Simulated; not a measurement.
System: Sn.

Input

```
crystal:
  lattice:
    - [3.5073057021, 0.0, 0.0]
    - [-1.7536528511, 3.0374158369, 0.0]
    - [0.0, 0.0, 5.8311916108]
  atoms:
    - { symbol: Sn, position: [0.3333333333, 0.6666666667, 0.25] }
    - { symbol: Sn, position: [0.6666666667, 0.3333333333, 0.75] }
hamiltonian:
  xc: pbe
  pseudopotentials:
    kind: paw
    paw:
      Sn: "pseudopotentials/Sn.paw"
basis:
  ecutwfc: 420
  fft_grid_basis: typed
kpoints:
  mp_grid: { grid: [12, 12, 7], shift: [0, 0, 0] }
magnetization:
  spin_polarized: false
scf:
  occupations: { method: fermi_dirac, width: 0.1 }
  lower_state_search: "off"
output:
  stress: true
  write_density: true
  write_potential: true
  elf: true
  volumetric_format: npy
```

Run with:

```sh
dft run input.yaml --threads 1 --pin off --max-ram 3584MiB --backend cpu --events-out ev --progress --plain --runs-dir out
```

Below, planes, directions and counts refer to the conventional cell (a = 3.51 Å, b = 3.51 Å, c = 5.83 Å, α = 90.00°, β = 90.00°, γ = 120.00°).

Space group P6₃/mmc; set up as Sn, hcp; a generated structure, not necessarily the stable one; changed on purpose from its base cell (volume × 1.12); computed pressure about −4 GPa in this cell.

All numbers below come from DFT, PBE, plane waves (420 eV) with PAW, scalar-relativistic.

> What will maps of the valence pseudo-density and electron localisation function show?

Sn–Sn (3.51 Å): the density is about 0.12 e/Å³ at the midpoint; the ELF is about 0.30 at the midpoint (no localised pair shows between them).

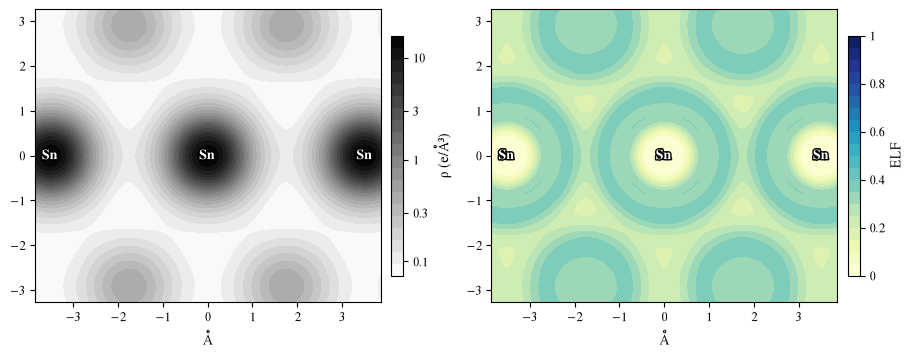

Computed valence pseudo-density and electron localisation function on the (100) plane of the conventional cell, in this order. 

The PBE equation of state behind this (2 atoms in its input) needed 8.6 s of wall time on one thread of Intel Xeon Platinum 8259CL (Skylake/Cascade Lake). The host was shared, so the time is rough. The program was a development build.
